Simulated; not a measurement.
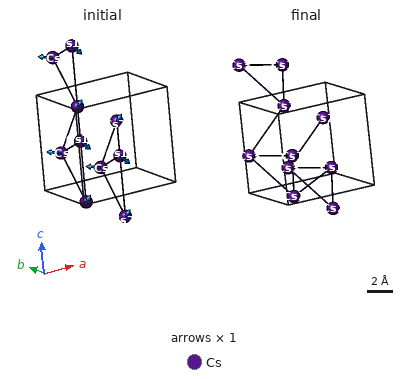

The structure of solid Cs (built on the random type) (coarse preliminary run) before (left) and after (right) a relaxation, at one scale. The blue arrows give the displacements (the part carried along by the change of the cell is left out), at their true length.

Style: ball-and-stick. Shown: the cell of the calculation, slightly off an axis.

Case: random cell without symmetry.

Method: DFT PBE, scalar-relativistic, plane waves, PAW. Set-up: plane-wave cutoff 420 eV; k-point mesh 4 × 2 × 4; occupations gaussian; smearing width 0.1 eV; no spin polarisation; cell and atoms relaxed; force threshold 0.04 eV/Å; at most 70 steps.

Summarise the run.

Cs3 moves most relative to the cell: 1.32 Å roughly along [−3 0 1]. The volume changes by −7.5 %, with a 7.772 → 7.282 Å (−6.3 %), b 8.176 → 8.334 Å (+1.9 %), c 7.828 → 7.462 Å (−4.7 %), α 76.7° → 79.2°, β 80.7° → 83.0°, γ 102.6° → 103.3°. Some distances before and after: Cs1–Cs3 3.583 → 5.446 Å, Cs1–Cs2 4.079 → 5.829 Å, Cs2–Cs3 6.506 → 4.926 Å, Cs1–Cs3 (another image) 6.401 → 5.111 Å. Near contacts open: Cs1–Cs2 (4.08 → 5.83 Å). Among the angles between lasting bonds that change: Cs3–Cs2–Cs3 134.1° → 97.1°, Cs1–Cs3–Cs2 95.7° → 63.6°, Cs1–Cs3–Cs2 64.7° → 67.7°. The space group stays P1 (No. 1). Over 9 accepted moves (10 points after the start) the energy falls by 372 meV per atom. The largest force component goes from 0.96 to 0.014 eV/Å. Pressure: 0.49 GPa at the start and −0.01 GPa at the end. The SCF was repeated once at an unchanged geometry on a basis and grid sized afresh for the cell, which shifted the energy by less than 0.05 meV per atom at most. The run took of the order of 80 core-seconds on a shared host.

Limits of the set-up: the k-point mesh may be coarse for a cell with partly filled bands.
